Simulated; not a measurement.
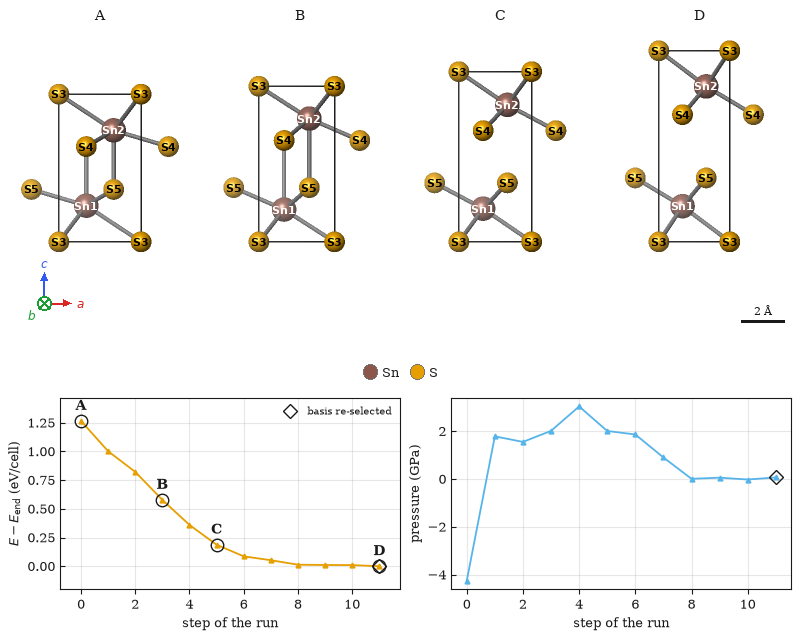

Frames of a relaxation of crystalline Sn₂S₃ (built on the A-type sesquioxide_164 type) (coarse preliminary run), marked on the history of the run. Style: ball-and-stick. Shown: the cell of the calculation, along the b axis.

Case: A-type sesquioxide type (P-3m1, No. 164).

Computed with DFT r2SCAN, scalar-relativistic, plane waves, PAW.

Input file:
```yaml
crystal:
  lattice:
    - [4.5014802137, 0.0, 0.0]
    - [-2.2507401069, 3.8983962197, 0.0]
    - [0.0, 0.0, 7.0035720077]
  atoms:
    - { symbol: Sn, position: [0.3333333333, 0.6666666667, 0.245] }
    - { symbol: Sn, position: [0.6666666667, 0.3333333333, 0.755] }
    - { symbol: S, position: [0.0, 0.0, 0.0] }
    - { symbol: S, position: [0.3333333333, 0.6666666667, 0.645] }
    - { symbol: S, position: [0.6666666667, 0.3333333333, 0.355] }
basis:
  ecutwfc: 500
kpoints:
  mp_grid: { grid: [6, 6, 4] }
hamiltonian:
  xc: r2scan
scf:
  occupations: { method: gaussian, width: 0.1 }
  lower_state_search: "off"
output:
  forces: true
  stress: true
  eigenvalues: true
relax:
  adjacent_minimum: "off"
  f_tol: 0.04
  max_steps: 70
  cell: { stress_tol: 0.4 }
```

Command:
```bash
dft run input.yaml --threads 1 --pin off --max-ram 3072MiB --backend cpu --events-out ev --progress --plain --runs-dir out
```

### Describe the path.

The largest moves relative to the cell, 0.53 Å, are those of Sn1 and Sn2. Sn2 goes along +c. By element the largest moves are Sn 0.53 Å, S 0.19 Å. The drawn cell changes as follows: a = b 4.501 → 3.884 Å (−13.7 %), c 7.004 → 9.063 Å (+29.4 %); the volume changes by −3.7 %. Among the contacts that change: Sn1–S4 2.801 → 4.341 Å, Sn1–S3 3.114 → 2.808 Å, Sn1–S5 2.711 → 2.613 Å. Bonds break: Sn1–S4 (2.80 → 4.34 Å), Sn2–S5 (2.80 → 4.34 Å). Among the angles between lasting bonds that change: Sn1–S5–Sn1 112.3° → 96.0°, S5–Sn1–S5 112.3° → 96.0°. The space group stays P-3m1 (No. 164). The energy falls by 1.265 eV per cell of the calculation in 10 accepted moves (11 points after the start). Largest force component: 0.49 eV/Å at the start, 0.012 eV/Å at the end. Pressure: −4.25 GPa at the start and 0.07 GPa at the end. At 1 point the geometry stayed and the basis and grid were re-selected for the new cell (energy shift of 9.9 meV per cell of the calculation at most each time). Cost: 2.8 min on 1 thread of Arm Neoverse V2 (shared host), peak memory 0.71 GiB. From step 0 to 3: Sn atoms move most (0.27 Å), volume −10.8 %, energy −0.688 eV per cell of the calculation. From step 3 to 5: Sn atoms move most (0.10 Å), volume +1.2 %, energy −0.390 eV per cell of the calculation. From step 5 to 11: S atoms move most (0.11 Å), volume +6.6 %, energy −0.187 eV per cell of the calculation.

```csv
step,"E − E(0), meV/atom","largest force component, eV/Å","pressure, GPa","volume, Å³/atom",note
0,0.00,0.4906,-4.25,24.581,
1,-52.73,0.6754,1.78,21.673,
2,-88.68,0.2171,1.55,21.862,
3,-137.58,0.2998,2.01,21.938,
4,-181.11,0.2264,3.03,21.872,
5,-215.63,0.0312,2.01,22.204,
6,-235.83,0.1500,1.86,22.379,
7,-242.58,0.5176,0.90,22.764,
8,-250.42,0.1001,0.01,23.643,
9,-250.86,0.0808,0.06,23.629,
10,-251.10,0.0102,-0.02,23.678,
11,-253.07,0.0125,0.07,23.678,"same geometry, new basis"
```
